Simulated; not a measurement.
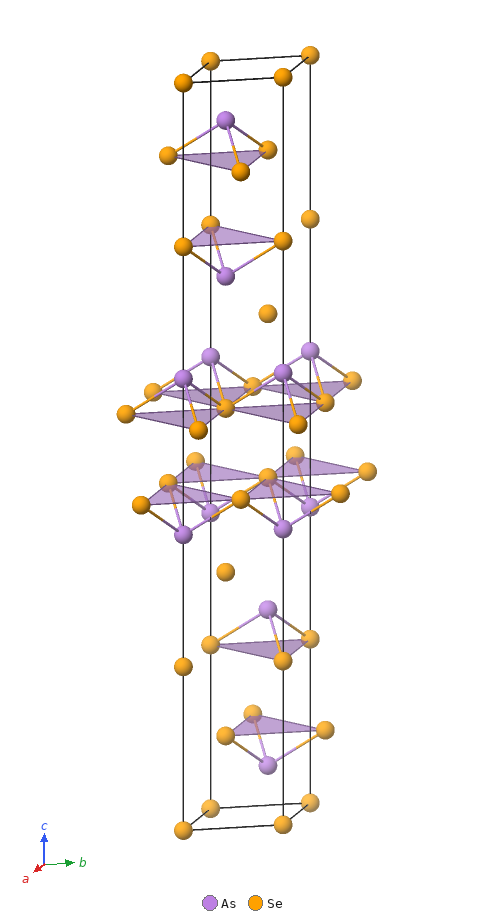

The image is a polyhedral drawing of a crystal, viewed slightly off an axis. The conventional unit cell is drawn as a box. Some atoms of the next cells are drawn as well.

As₂Se₃, space group R-3m (No. 166), a = 3.77 Å, b = 3.77 Å, c = 28.05 Å, α = 90.00°, β = 90.00°, γ = 120.00°.

Calculation details: DFT, r2SCAN, plane waves, PAW; cutoff 500 eV, k-points about 0.24 Å⁻¹ apart, no spin polarisation.

### What is the electronic character?

A semiconductor at this level, with a gap of 0.57 eV, direct.

### Under what pressure is the structure?

The computed pressure is 0.9 GPa (compressed: it would expand).

The initial geometry was a structure type filled with these elements by a generator (whether the compound takes this form wasn't checked). Earlier steps of the study may have refined or changed the cell and positions. It went into a calculation with the program.

PAW datasets: the set soft_1.

Run time: the r2SCAN single point behind this (5 atoms in its input) took 29 s on 4 threads of Arm Neoverse N1, with a peak memory of 0.87 GiB. The host was shared with other jobs. The program was a development build.
